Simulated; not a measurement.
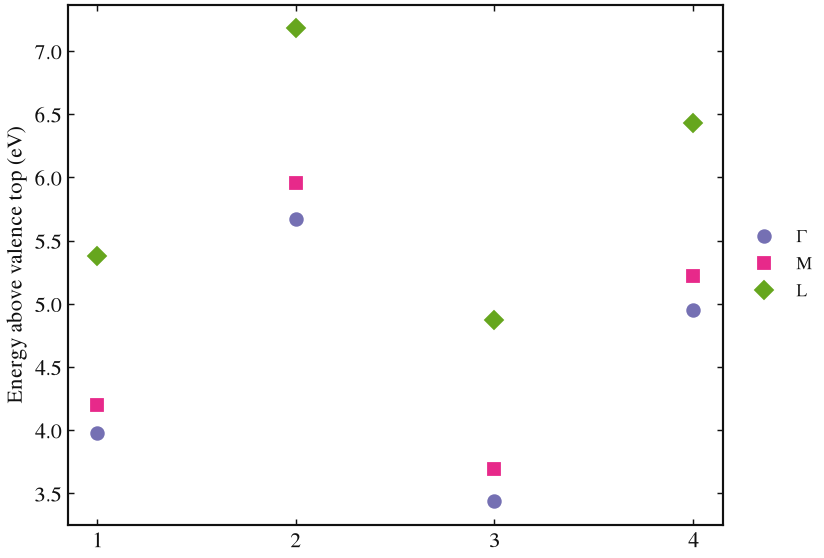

Lowest conduction level at each named k point, counted from the valence-band top at Γ, by several methods on one cell of NiAs-type SrO, space group P6_3/mmc, 4 atoms in the cell, relaxed with r2SCAN; a = 3.563 Å, c = 6.255 Å (hexagonal axes). All runs are without spin-orbit coupling and carry no moments.

Question: Which column is which method? They are HSE06, PBE, r2SCAN and PBE0.

Answer: 1 is r2SCAN; 2 is PBE0; 3 is PBE; 4 is HSE06.

| method | program | Γ (eV) | M (eV) | L (eV) |
| --- | --- | --- | --- | --- |
| PBE | unnamed code | 3.44 | 3.69 | 4.87 |
| r2SCAN | unnamed code | 3.98 | 4.20 | 5.38 |
| HSE06 | unnamed code | 4.95 | 5.22 | 6.43 |
| PBE0 | unnamed code | 5.67 | 5.96 | 7.18 |

Question: Does PBE0 shift these levels rigidly from PBE?

Answer: The shifts are +2.23 eV at Γ, +2.27 eV at M and +2.31 eV at L, and at points that aren't plotted +2.32 eV (A), +2.35 eV (K) and +2.41 eV (H): over the named points that both runs hold, a spread of 0.18 eV on a mean of 2.31 eV, so one shift describes them well.

Settings. PBE: built-in PAW set, 12×12×4 k mesh, 420 eV cutoff, Fermi-Dirac smearing of 0.02 eV. r2SCAN: built-in PAW set, 12×12×4 k mesh, 500 eV cutoff, fixed occupations. HSE06: built-in PAW set, 6×6×4 k mesh, 420 eV cutoff, fixed occupations. PBE0: built-in PAW set, 6×6×4 k mesh, 420 eV cutoff, fixed occupations.

These are four of the 7 methods that were run on this cell. The usual form of SrO is rocksalt. r2SCAN, HSE06 and PBE0: the PAW data sets were made with another functional. LDA, GGA and most meta-GGA functionals understate gaps.

Wall times with 4 atoms in the input: PBE band structure, 10 s; r2SCAN single point, 16 s; PBE0 single point, 3.1 min; HSE06 single point, 4 min. They ran on 2 threads (processor not recorded). Launch command: `dft run input.yaml --threads 2 --pin off --max-ram 2211MiB --backend cpu --events-out ev --progress --plain --runs-dir out`. Each time covers all that its run computed. The program was a development build.
